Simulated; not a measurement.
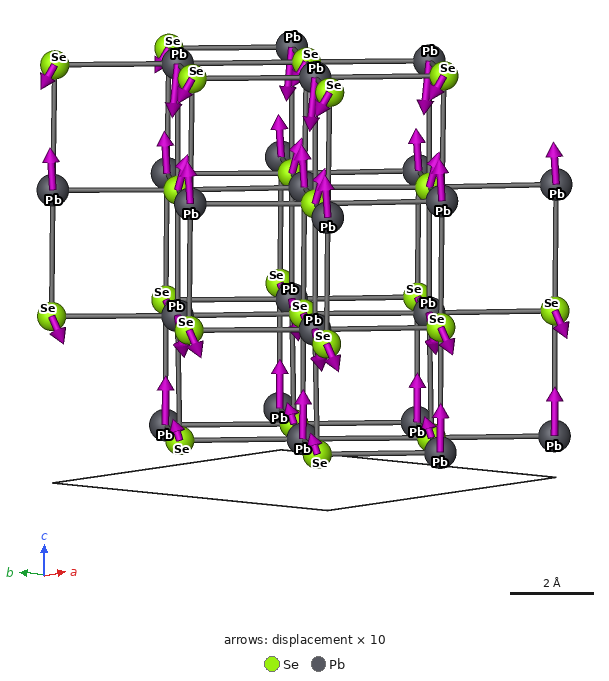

This is a relaxation of a slab of composition Se₄Pb₄. The starting structure is drawn; purple arrows show the displacements, magnified 10 times.

Style: ball-and-stick. Shown: the 2 × 2 repeat of the cell, outlined in the plane, without the vacuum, from a free direction.

Method: DFT, PBEsol, PAW, plane waves.

Input file:
```yaml
crystal:
  lattice:
    - [3.050000, 3.050000, 0.000000]
    - [-3.050000, 3.050000, 0.000000]
    - [0.000000, 0.000000, 22.150000]
  atoms:
    - { symbol: Se, position: [0.503640, 0.493703, 0.293381] }
    - { symbol: Se, position: [0.500002, 0.505299, 0.568272] }
    - { symbol: Se, position: [0.000838, 0.008131, 0.430952] }
    - { symbol: Se, position: [0.009730, 0.992995, 0.707219] }
    - { symbol: Pb, position: [0.988903, 0.001638, 0.293831] }
    - { symbol: Pb, position: [0.999226, 0.998154, 0.569793] }
    - { symbol: Pb, position: [0.490804, 0.499526, 0.430510] }
    - { symbol: Pb, position: [0.501018, 0.507344, 0.706896] }
kpoints:
  mp_grid: { grid: [6, 6, 1] }
hamiltonian:
  xc: pbesol
scf:
  occupations: { method: fermi_dirac, width: 0.01 }
relax:
  f_tol: 0.03
  max_steps: 80
  escape_saddle: false
  adjacent_minimum: "off"
output:
  forces: true
  eigenvalues: true
  populations: true
```

Run as
```bash
dft run in.yaml --threads 8 --pin off --max-ram 118750MiB --runs-dir r --events-out ev --progress --plain --backend cuda --devices 0, --max-vram 170GiB
```

What did the optimiser do to the structure, and how much energy did it gain?

Pb8 moves most relative to the structure's centre: 0.13 Å at 9° to the normal (−c side). By element the largest moves are Pb 0.13 Å, Se 0.09 Å. The cell stays as it was. Near-neighbour distances that change, for instance: Se2–Pb8 3.071 → 2.851 Å, Se2–Pb7 3.052 → 3.246 Å, Se3–Pb5 3.038 → 2.851 Å, Se3–Pb6 3.076 → 3.246 Å. Among the angles between lasting bonds that change: Se4–Pb8–Se4 179.3° → 177.1°, Pb8–Se4–Pb8 179.3° → 177.1°, Se2–Pb8–Se4 90.2° → 92.3°. After 3 geometry steps the energy has fallen by 0.157 eV per cell of the calculation. The largest force component goes from 0.47 to 0.024 eV/Å.

Timing: the PBEsol relaxation behind this (8 atoms in its input) took 4 s of wall time on one NVIDIA GB200 GPU, with 8 threads of Arm Neoverse V2. The host was shared with other jobs. The program was a development build.
